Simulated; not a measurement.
System: LaPt₂.

```
Pt La
1.0
     8.03371    0.00000    0.00000
     0.00000    8.03371    0.00000
     0.00000    0.00000    8.03371
Pt La
16 8
Cartesian
  1.0042 1.0042 1.0042
  5.0211 5.0211 1.0042
  5.0211 1.0042 5.0211
  1.0042 5.0211 5.0211
  1.0042 3.0126 3.0126
  5.0211 7.0295 3.0126
  5.0211 3.0126 7.0295
  1.0042 7.0295 7.0295
  3.0126 3.0126 1.0042
  7.0295 7.0295 1.0042
  7.0295 3.0126 5.0211
  3.0126 7.0295 5.0211
  3.0126 1.0042 3.0126
  7.0295 5.0211 3.0126
  7.0295 1.0042 7.0295
  3.0126 5.0211 7.0295
  4.0169 0.0000 0.0000
  0.0000 4.0169 0.0000
  0.0000 0.0000 4.0169
  4.0169 4.0169 4.0169
  6.0253 2.0084 2.0084
  2.0084 6.0253 2.0084
  2.0084 2.0084 6.0253
  6.0253 6.0253 6.0253
```

Space group Fd-3m; built by placing these elements on a known structure type; computed pressure about −10 GPa in this cell.

Theory: DFT, PAW plane waves, r2SCAN.

Predict the electron localisation function between the atoms.

Pt–Pt (2.84 Å): the ELF is about 0.30 at the midpoint (no shared electron pair shows on this line).
La–Pt (3.33 Å): the ELF is about 0.15 at the midpoint: no localised pair shows between them.

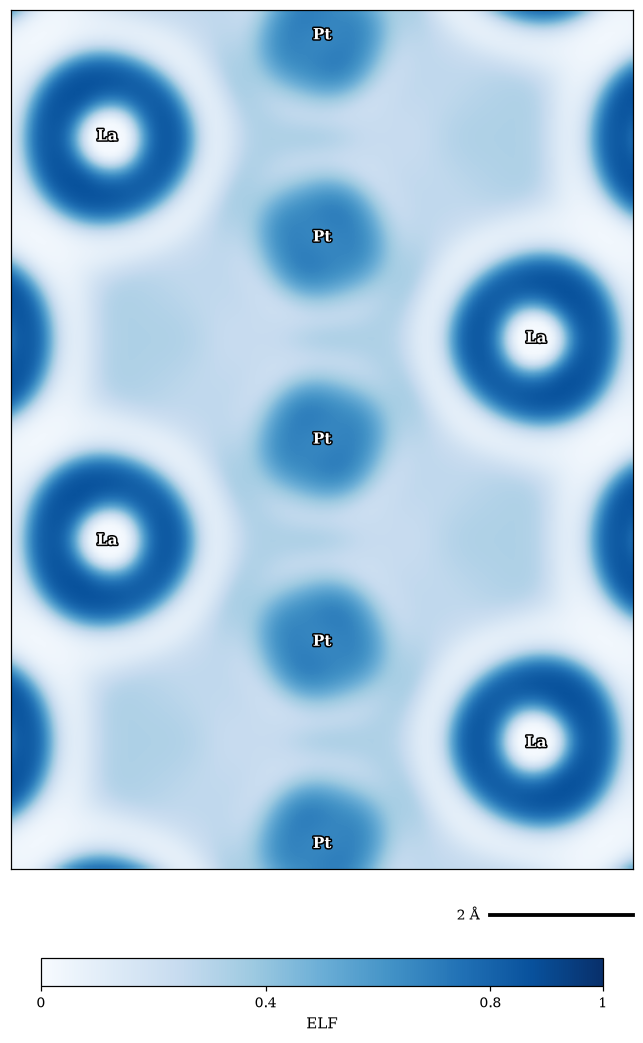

Computed electron localisation function on the (101) plane of the conventional cell. 

Core electrons are frozen (PAW), and the valence fields are smoothed inside the atomic spheres.

Cost: the run behind this (6 atoms in its input) took 55 s (wall time) on one thread (processor not recorded). The program was a development build.
